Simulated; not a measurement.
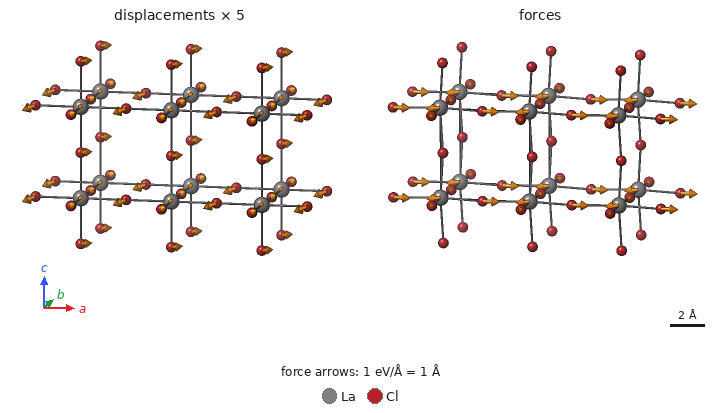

Left: a crystal of LaCl3 (built on the ReO3 type), with orange arrows for the displacements applied to it (without the part that the change of the cell carries along). Right: the displaced structure with the computed forces. Besides, the cell is strained by +1.9 % roughly along [−1 3 0], −1.0 % along [3 1 −3], −2.0 % roughly along [1 0 1] (volume −1.1 %). A ball-and-stick model of the cell of the calculation, repeated 2 × 1 × 1 with one cell outlined, seen slightly off an axis.

Method: DFT PBE, scalar-relativistic, plane waves, PAW. Set-up: plane-wave cutoff 420 eV; k-point mesh 6 × 6 × 6; occupations gaussian; smearing width 0.05 eV; no spin polarisation.

> How do the forces relate to the distortion?

Atoms are displaced by up to 0.20 Å (root mean square over those that move 0.14 Å) relative to the cell: La 0.05 Å along [−1 −2 2]. No relaxation follows. Among the bonded contacts that change: Cl–La 2.795 → 2.600 to 2.921 Å. The space group (tolerance 0.01 Å) goes from Pm-3m (No. 221) to P1 (No. 1). The energy rises by 34.2 meV per atom. The pressure goes from 0.0 to 0.7 GPa. The principal stresses (compression positive) are 2.1 GPa along a, 1.2 GPa along c, −1.1 GPa along b. The largest force is 1.1 eV/Å, on a Cl atom. The forces point partly back along the displacements (cosine −0.56).

Timing: of two timed runs behind this (PBE single point; inputs of 4 atoms), the shorter took 2.1 s of wall time and the longer 16 s, on 2 threads of Arm Neoverse V2. Launch command: `dft run input.yaml --threads 2 --pin off --max-ram 2662MiB --backend cpu --events-out ev --progress --plain --runs-dir out`. The hosts were shared, and the program was a development build.
